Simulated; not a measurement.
System: antifluorite-type Na2Se, space group Fm-3m, 3 atoms in the primitive cell, relaxed with r2SCAN; unstrained, cubic a = 6.782 Å. All lengths are scaled by the strain listed; symmetry fixes the atoms. Points keep the names and reduced coordinates of the unstrained primitive cell. Level of theory: PBE, built-in PAW set, no spin polarisation, no spin-orbit coupling, 6×6×6 k mesh, 420 eV cutoff.

At 0 % the lowest conduction levels at the points plotted lie 2.09 eV (Γ), 3.50 eV (X), 4.20 eV (U) and 4.19 eV (L) above the valence top at Γ.

> How does each level move from −5.82 % to +1.5 %?

Γ falls by 0.68 eV, X stays within 0.02 eV, U falls by 0.16 eV and L falls by 0.85 eV. Straight lines through the points have slopes of −93 at Γ, −2 at X, −21 at U and −117 at L (meV for each 1 % of strain). The lowest is the one at Γ, over the whole range, so among these points the gap stays direct.

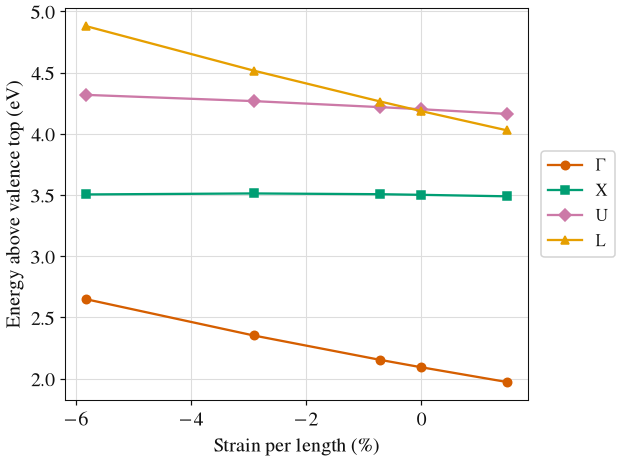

Lowest conduction level at each named k point, counted from the valence-band top at Γ. The names follow the standardised cell of this lattice; in reduced coordinates of the cell that was run, X is (0.5, 0, 0.5), U is (0.625, 0.25, 0.625) and L is (0.5, 0.5, 0.5).

```csv
strain,Γ (eV),X (eV),U (eV),L (eV)
−5.82 %,2.65,3.50,4.32,4.88
−2.91 %,2.35,3.51,4.27,4.52
−0.71 %,2.15,3.51,4.22,4.26
0 %,2.09,3.50,4.20,4.19
+1.5 %,1.97,3.49,4.16,4.03
```

Spin-orbit coupling is left out, which matters for Se. LDA, GGA and most meta-GGA functionals understate gaps. The cell was built by a generator and needn't be a form met in nature.

Cost: 5 timed runs behind this (PBE single point; inputs of 3 atoms) needed 0.74 to 5 s of wall time each (median 2 s), on 2 to 4 threads (processor not recorded). The program was a development build.
